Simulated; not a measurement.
System: PrO₂, space group Fm-3m (No. 225) (one of a set of cubic test structures, which need not be the stable phase).

One of the inputs:
```
crystal:
  lattice:
    - [0.0, 2.728174778571, 2.728174778571]
    - [2.728174778571, 0.0, 2.728174778571]
    - [2.728174778571, 2.728174778571, 0.0]
  atoms:
    - { symbol: Pr, position: [0, 0, 0] }
    - { symbol: O, position: [0.25, 0.25, 0.25] }
    - { symbol: O, position: [0.75, 0.75, 0.75] }
kpoints:
  mp_grid: { grid: [18, 18, 18] }
hamiltonian:
  xc: pbe
  pseudopotentials: { kind: paw }
scf:
  occupations: { method: fermi_dirac, width: 0.061225619053 }
  convergence: { dr2_threshold: "1e-9 eV" }
  max_iter: 300
output:
  forces: true
  stress: true
basis:
  ecutwfc: 700
```

Command:
```bash
dft run input.yaml --threads 1
```

Calculation (development build): equation of state of a cubic crystal from periodic Kohn-Sham density functional theory without spin, third-order Birch-Murnaghan fit to the free energies; pressure corrected for the finite basis. Level: PBE.

- structure type: fluorite
- atoms in cell: 3
- space group number: 225
- lattice centring: face-centred primitive
- k mesh: 18×18×18
- occupation method: Fermi–Dirac
- occupation width: 0.06123 eV
- wave cutoff: 700 eV
- datasets: soft-1 PAW
- density tolerance: 1e−09 eV
- bands: 22
- density cutoff ratio: 4
- search for lower states: default

Describe the result: the energy above the lowest point and pressure against volume. The volume takes the values 13.01, 13.27, 13.54, 13.80, 14.07 Å³/atom.

A third-order Birch–Murnaghan fit gives V0 = 13.28 Å³/atom, B0 = 169 GPa and B′ = 4.4. The energy above the lowest point is 3.1 meV/atom at volume 13.01 Å³/atom and 22.2 meV/atom at 14.07 Å³/atom; the lowest computed point is at volume 13.27 Å³/atom (0.0 meV/atom), and no other minimum shows. The pressure falls from 3.7 GPa at volume 13.01 Å³/atom to −8.6 GPa at 14.07 Å³/atom, and changes sign near 13.28 Å³/atom.

```json
{"volume (Å³/atom)": "13.01", "energy above the lowest point (meV/atom)": "3.1", "pressure (GPa)": "3.7"}
{"volume (Å³/atom)": "13.27", "energy above the lowest point (meV/atom)": "0.0", "pressure (GPa)": "0.1"}
{"volume (Å³/atom)": "13.54", "energy above the lowest point (meV/atom)": "2.5", "pressure (GPa)": "-3.1"}
{"volume (Å³/atom)": "13.80", "energy above the lowest point (meV/atom)": "10.1", "pressure (GPa)": "-6.0"}
{"volume (Å³/atom)": "14.07", "energy above the lowest point (meV/atom)": "22.2", "pressure (GPa)": "-8.6"}
```

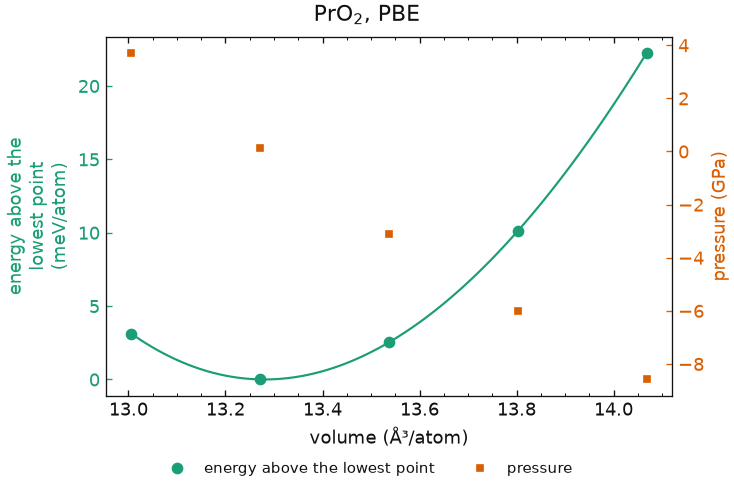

Caveats: open f shell treated without spin.
